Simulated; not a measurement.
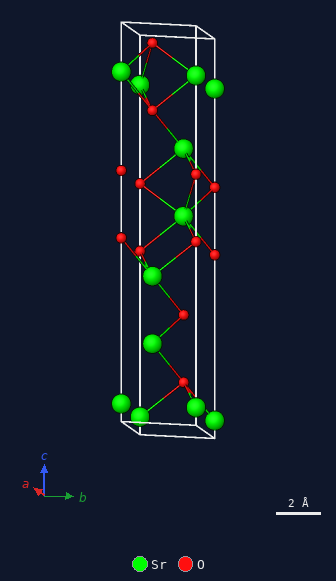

Phonons of crystalline SrO (a generated structure), space group R3m (No. 160), at the zone centre. Style: ball-and-stick. Shown: the conventional cell (3 times the calculation's cell), from a free direction. Lengths and directions refer to the drawn axes.

Theory: DFT PBE, scalar-relativistic, plane waves, PAW.

Input
```yaml
crystal:
  lattice:
    - [1.796056928, 1.0369539509, 6.2509414532]
    - [-1.796056928, 1.0369539509, 6.2509414532]
    - [0.0, -2.0739079017, 6.2509414532]
  atoms:
    - { symbol: Sr, position: [0.124473511, 0.124473511, 0.124473511] }
    - { symbol: Sr, position: [0.9552933472, 0.9552933472, 0.9552933472] }
    - { symbol: O, position: [0.5404703612, 0.5404703612, 0.5404703612] }
    - { symbol: O, position: [0.3716242724, 0.3716242724, 0.3716242724] }
basis:
  ecutwfc: 420
kpoints:
  mp_grid: { grid: [6, 6, 6] }
hamiltonian:
  xc: pbe
scf:
  occupations: { method: fixed }
output:
  eigenvalues: true
phonons:
  method: dfpt
  dielectric: true
  rigid_motions: translations
  eigenvectors: true
  qmesh: [2, 2, 2]
  temperatures: { t_max: 1000, t_step: 100 }
  qpath:
    path:
      - [[0.0, 0.0, 0.0], [-0.5, -0.5, -0.5], [-0.5, -0.18501247, -0.81498753]]
      - [[-0.18501247, 0.18501247, -0.5], [0.0, 0.0, -0.5], [0.0, 0.0, 0.0], [0.0, 0.34250624, -0.34250624]]
      - [[-0.34250624, 0.0, -0.65749376], [-0.5, 0.0, -0.5], [0.0, 0.0, 0.0]]
    npoints: 8
```

Command:
```bash
dft run input.yaml --threads 1 --pin off --max-ram 2560MiB --backend cpu --events-out ev --progress --plain --runs-dir out
```

Frequencies are those without the non-analytic (LO–TO) term.

Which optical modes does it have, at what frequencies, and is it stable there?

The calculation's cell holds 4 atoms, so there are 9 optical modes, in 6 levels. The optical modes span 3E + 3A₁. No level is unstable.

```json
{"level": "1", "symmetry": "E", "frequency (cm⁻¹)": "79", "activity": "infrared- and Raman-active"}
{"level": "2", "symmetry": "A₁", "frequency (cm⁻¹)": "188", "activity": "infrared- and Raman-active"}
{"level": "3", "symmetry": "E", "frequency (cm⁻¹)": "206", "activity": "infrared- and Raman-active"}
{"level": "4", "symmetry": "E", "frequency (cm⁻¹)": "225", "activity": "infrared- and Raman-active"}
{"level": "5", "symmetry": "A₁", "frequency (cm⁻¹)": "235", "activity": "infrared- and Raman-active"}
{"level": "6", "symmetry": "A₁", "frequency (cm⁻¹)": "433", "activity": "infrared- and Raman-active"}
```

The displacement patterns (one member of each degenerate set):

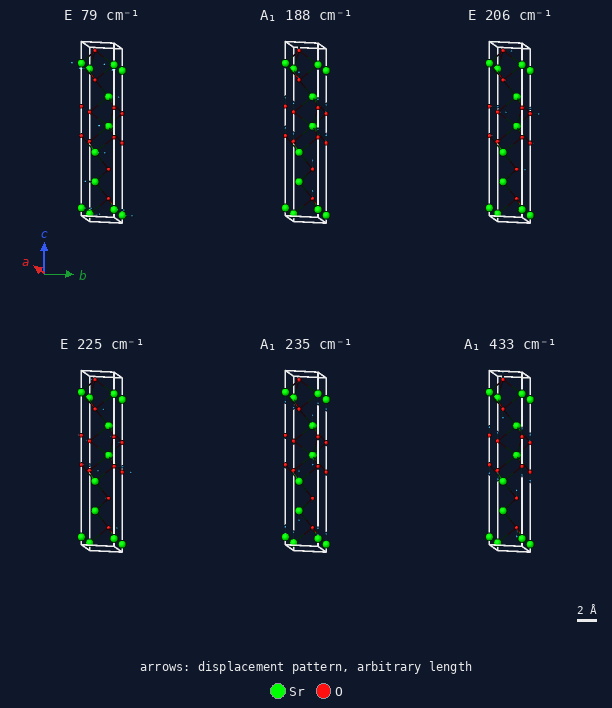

Time and hardware: the PBE phonon run behind this took 10 min of wall time on one thread of Arm Neoverse V2, with a peak memory of 0.81 GiB. The host was shared, and the program was a development build.
